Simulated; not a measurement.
```xyz
1
Lattice="2.8415 0.0000 0.0000 0.0000 2.8415 0.0000 0.0000 0.0000 2.8107" Properties=species:S:1:pos:R:3 pbc="T T T"
Se    0.0000    0.0000    1.4053
```

Space group P4/mmm; a structure generated by program, which may or may not match a known phase.

Theory: DFT PBE, scalar-relativistic, plane waves, PAW.

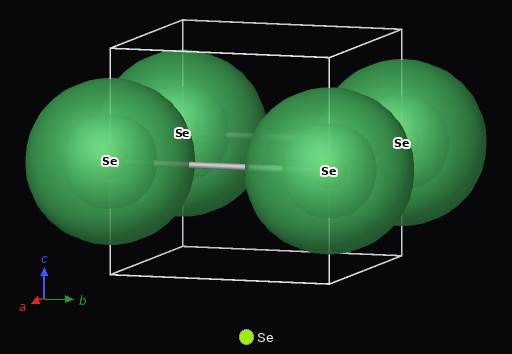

Se. Isosurface of the ELF at 0.7 (green), seen slightly off an axis. Only the valence region is drawn (cores and ρ < 0.01 e/Å³ removed). Sticks mark near contacts.

Core electrons are frozen (PAW), and the valence fields are smoothed inside the atomic spheres.

### Describe the localisation domains.

The surface consists of one region wrapped around Se (its valence shell), counted in one cell of 1 atoms. Regions shared between cells count once.

Values along some short contacts:
Se–Se (2.81 Å): the ELF is about 0.45 at the midpoint.

### Does the calculation give a band gap?

It is metallic or semimetallic at this level of theory: no gap opens.

Cost: the PBE cell relaxation behind this took 2.8 min of wall time on one thread of Intel Xeon at 2.5 GHz (Skylake/Cascade Lake), with a peak memory of 0.49 GiB. The host was shared with other jobs. The program was a development build.
